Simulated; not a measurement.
**What a change does: single-point calculation on Si**

System: Si (1 atom in the cell).
Method of the first run: DFT, RPBE, plane waves (420 eV) with PAW, scalar-relativistic, no spin polarisation.

Text and figures count atoms from 1; the logs count them from 0 in places.

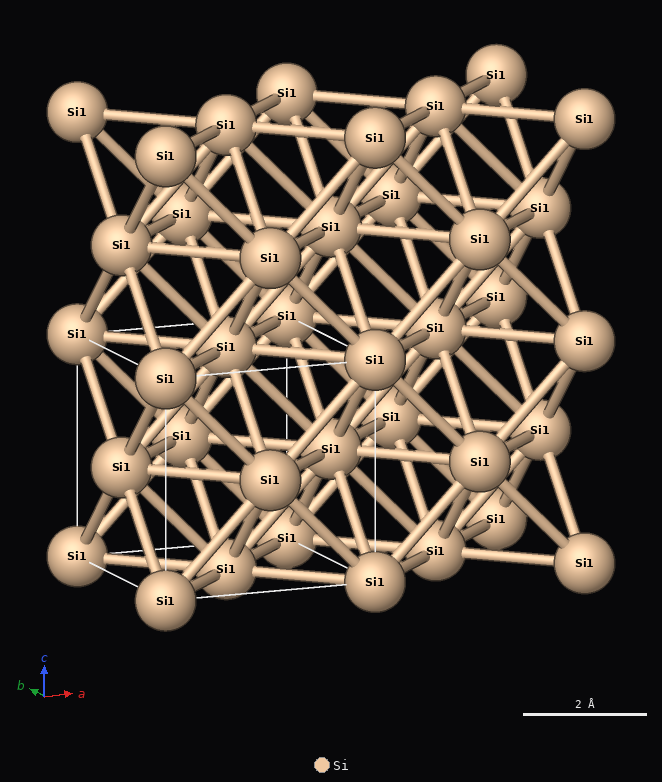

**Figure 1.** The input geometry (ball-and-stick view of the cell 4 times as large as that of the calculation, set on its symmetry axes, repeated 2 × 1 × 2, seen slightly off an axis; atoms are numbered from 1 in the order of the input). Near neighbours in the crystal (not all of them lie inside the picture): Si has 12 Si at 2.63 Å.

## The input, the first run
```yaml
crystal:
  lattice:
    - [0.0, 1.8598205047, 1.8598205047]
    - [1.8598205047, 0.0, 1.8598205047]
    - [1.8598205047, 1.8598205047, 0.0]
  atoms:
    - { symbol: Si, position: [0.0, 0.0, 0.0] }
hamiltonian:
  xc: rpbe
  pseudopotentials:
    kind: paw
    paw:
      Si: "pseudopotentials/Si.paw"
basis:
  ecutwfc: 420
  fft_grid_basis: typed
kpoints:
  mp_grid: { grid: [16, 16, 16], shift: [0, 0, 0] }
magnetization:
  spin_polarized: false
scf:
  occupations: { method: fermi_dirac, width: 0.1 }
  lower_state_search: "off"
output:
  stress: true
  write_density: true
  write_potential: true
  elf: true
  volumetric_format: npy
```

Hardware: 2 threads of an Arm (aarch64) CPU, shared host.

## Output, shortened to warnings, some set-up lines, iterations and results (the first run)
```
Basis set: ecut = 420 eV, 259 PW (Γ)
Symmetry: 48 space group operations
k-points: 145 of 4096
Initial density: superposition of atomic densities (neutral atoms: chi_scale 0, normalization atom), corrected by the library's trained network
[...]
SCF iter   1: F=—  HF=-638.268669 eV  |F-HF|=—  |Δ(HF+E_count)|=         —  Δρ=5.20e-3  dr2=2.86e-3  ethr=1.77e-3  ⟨swp⟩=4.9  Hψ=8083  notcnv=0
SCF iter   2: F=—  HF=-638.267976 eV  |F-HF|=—  |Δ(HF+E_count)|=   6.93e-4  Δρ=2.37e-3  dr2=5.72e-4  ethr=7.16e-5  ⟨swp⟩=1.0  Hψ=2031  notcnv=0
SCF iter   3: F=—  HF=-638.267837 eV  |F-HF|=—  |Δ(HF+E_count)|=   1.39e-4  Δρ=9.29e-5  dr2=6.81e-7  ethr=1.43e-5  ⟨swp⟩=2.0  Hψ=1124  notcnv=0
SCF iter   4: F=—  HF=-638.267838 eV  |F-HF|=—  |Δ(HF+E_count)|=   7.37e-7  Δρ=1.84e-5  dr2=3.83e-8  ethr=1.70e-8  ⟨swp⟩=2.0  Hψ=1139  notcnv=0
SCF iter   5: F=-638.267838 eV  HF=-638.267838 eV  |F-HF|=5.00e-12  |Δ(HF+E_count)|=   1.20e-8  Δρ=2.76e-6  dr2=6.00e-10  ethr=9.57e-10  ⟨swp⟩=2.0  Hψ=1117  notcnv=0
SCF iter   6: F=-638.267838 eV  HF=-638.267838 eV  |F-HF|=3.41e-13  |Δ(HF+E_count)|=  8.41e-12  Δρ=1.08e-7  dr2=1.20e-12  ethr=1.50e-11  ⟨swp⟩=4.5  Hψ=3335  notcnv=0
SCF 1 converged in 6 iterations: F = -638.267838 eV  dr2 = 1.20e-12
SCF converged after 6 iterations
Free energy (F): -638.267838 eV
Harris-Foulkes:  -638.267838 eV  (|F-HF|=3.41e-13)
Internal energy: -638.253024 eV  (E = F + TS)
E sigma→0 (E₀):  -638.260431 eV
Entropy (-TS):   -0.014814 eV (-14.814 meV/atom)
Fermi energy:    12.566949 eV
--- Per-component energies (eV) ---
  E_band       = 25.509842
  E_kinetic    = 43.590993
  E_local      = 7.383277  (includes V_loc(G=0)·N_el)
  E_nonlocal   = 24.833833
  E_hartree    = 0.261305
  E_xc         = -57.086119
  E_vxc        = -49.083191  (∫ρ·V_xc dr)
  E_paw        = -515.219305  (= ΣΔE_a)
  E_vpaw       = -1.737688  (= ΣTr[D̂ρ^β])
  E_aug_tail   = 0.000007  (compensation charges beyond the density's cutoff)
  E_ewald      = -141.993033
  E_core_change = -0.023983  (= ΣΔE_core)
  E_smearing   = -0.014814  (= −TS)
  E_closure    = 0.000000  (closes the sum)
  Σ components = -638.267838   (vs F -638.267838, Δ=0.00e0)
--- Stress (GPa, compression-positive) ---
       14.204953      -0.000000       0.000000
       -0.000000      14.204953      -0.000000
        0.000000      -0.000000      14.204953
  P = ⅓ Tr σ = 14.2050 GPa (142.050 kbar)
```

The input of the second run differs as follows (lines with − go, lines with + come):
```diff
-    - [0.0, 1.8598205047, 1.8598205047]
-    - [1.8598205047, 0.0, 1.8598205047]
-    - [1.8598205047, 1.8598205047, 0.0]
+    - [0.0, 1.8875831128, 1.8875831128]
+    - [1.8875831128, 0.0, 1.8875831128]
+    - [1.8875831128, 1.8875831128, 0.0]
```

What does this change do to the results?

With the same functional and potentials, the second run lies 41.3 meV per atom lower. The pressure goes from 14.20 to 8.61 GPa. The volume per atom goes from 12.87 to 13.45 Å³. The cell is scaled evenly with the atoms at fixed fractional positions, so −ΔP/Δ ln V estimates the bulk modulus midway between the two volumes: about 130 GPa. The number of SCF iterations is the same.

## Output, shortened to warnings, some set-up lines, iterations and results (the second run)
```
Basis set: ecut = 420 eV, 259 PW (Γ)
Symmetry: 48 space group operations
k-points: 145 of 4096
Initial density: superposition of atomic densities (neutral atoms: chi_scale 0, normalization atom), corrected by the library's trained network
[...]
SCF iter   1: F=—  HF=-638.309784 eV  |F-HF|=—  |Δ(HF+E_count)|=         —  Δρ=4.37e-3  dr2=2.17e-3  ethr=1.77e-3  ⟨swp⟩=4.9  Hψ=8084  notcnv=0
SCF iter   2: F=—  HF=-638.309262 eV  |F-HF|=—  |Δ(HF+E_count)|=   5.22e-4  Δρ=1.99e-3  dr2=4.35e-4  ethr=5.42e-5  ⟨swp⟩=1.0  Hψ=2034  notcnv=0
SCF iter   3: F=—  HF=-638.309161 eV  |F-HF|=—  |Δ(HF+E_count)|=   1.01e-4  Δρ=8.62e-5  dr2=7.07e-7  ethr=1.09e-5  ⟨swp⟩=2.0  Hψ=1126  notcnv=0
SCF iter   4: F=—  HF=-638.309161 eV  |F-HF|=—  |Δ(HF+E_count)|=   6.02e-7  Δρ=1.93e-5  dr2=4.34e-8  ethr=1.77e-8  ⟨swp⟩=2.0  Hψ=1148  notcnv=0
SCF iter   5: F=-638.309161 eV  HF=-638.309161 eV  |F-HF|=3.89e-10  |Δ(HF+E_count)|=   1.06e-8  Δρ=3.80e-6  dr2=1.60e-9  ethr=1.08e-9  ⟨swp⟩=1.4  Hψ=933  notcnv=0
SCF iter   6: F=-638.309161 eV  HF=-638.309161 eV  |F-HF|=2.16e-12  |Δ(HF+E_count)|=  3.13e-10  Δρ=2.50e-7  dr2=7.27e-12  ethr=3.99e-11  ⟨swp⟩=4.3  Hψ=3346  notcnv=0
SCF 1 converged in 6 iterations: F = -638.309161 eV  dr2 = 7.27e-12
SCF converged after 6 iterations
Free energy (F): -638.309161 eV
Harris-Foulkes:  -638.309161 eV  (|F-HF|=2.16e-12)
Internal energy: -638.294436 eV  (E = F + TS)
E sigma→0 (E₀):  -638.301798 eV
Entropy (-TS):   -0.014725 eV (-14.725 meV/atom)
Fermi energy:    11.900050 eV
--- Per-component energies (eV) ---
  E_band       = 23.555425
  E_kinetic    = 42.519139
  E_local      = 5.859511  (includes V_loc(G=0)·N_el)
  E_nonlocal   = 24.783961
  E_hartree    = 0.303441
  E_xc         = -56.692336
  E_vxc        = -48.548746  (∫ρ·V_xc dr)
  E_paw        = -515.139578  (= ΣΔE_a)
  E_vpaw       = -1.665331  (= ΣTr[D̂ρ^β])
  E_aug_tail   = 0.000007  (compensation charges beyond the density's cutoff)
  E_ewald      = -139.904596
  E_core_change = -0.023983  (= ΣΔE_core)
  E_smearing   = -0.014725  (= −TS)
  E_closure    = 0.000000  (closes the sum)
  Σ components = -638.309161   (vs F -638.309161, Δ=0.00e0)
--- Stress (GPa, compression-positive) ---
        8.614821       0.000000      -0.000000
       -0.000000       8.614821       0.000000
       -0.000000       0.000000       8.614821
  P = ⅓ Tr σ = 8.6148 GPa (86.148 kbar)
```

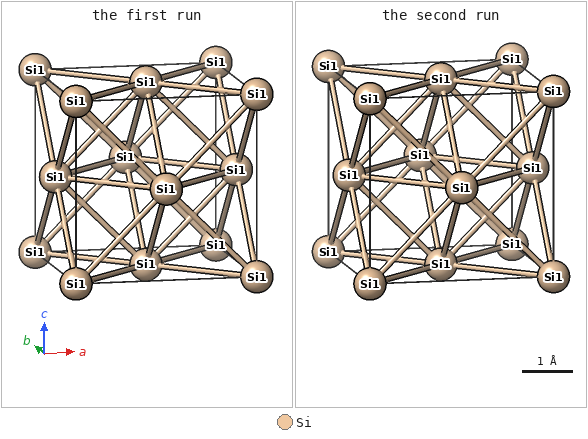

**Figure 2.** The two input geometries at one scale (ball-and-stick view of the cell 4 times as large as that of the calculation, set on its symmetry axes, seen slightly off an axis). No atom moves by more than 0.005 Å relative to the cell. The drawn cell changes as follows: a = b = c 3.720 → 3.775 Å (+1.5 %); the volume changes by +4.5 %. Among the contacts that change: Si1–Si1 2.630 → 2.669 Å.

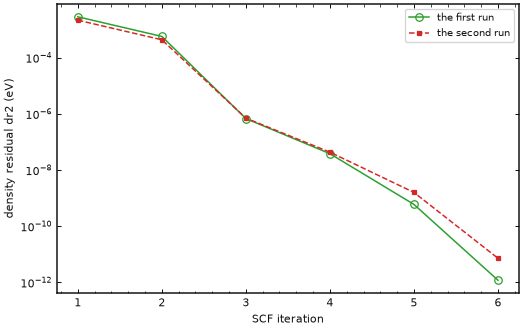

**Figure 3.** Convergence of the two runs: density residual dr2 against the SCF iteration. The first run takes 6 iterations in all, and the second run takes 6.

## The two runs side by side

| quantity | the first run | the second run |
| --- | --- | --- |
| outcome | converged | converged |
| free energy per atom (eV) | −638.2678 | −638.3092 |
| energy per atom, smearing taken to zero (eV) | −638.2604 | −638.3018 |
| pressure (GPa) | 14.20 | 8.61 |
| volume per atom (Å³) | 12.87 | 13.45 |
| SCF iterations | 6 | 6 |
| irreducible k-points | 145 | 145 |
| plane waves at Γ | 259 | 259 |
| wall time (shared host) | 0.69 s | 0.68 s |

For the first run: The cell is under a pressure of 14.2 GPa at this level, so it is not at its volume of zero pressure. For the second run: The cell is under a pressure of 8.6 GPa at this level, so it is not at its volume of zero pressure.
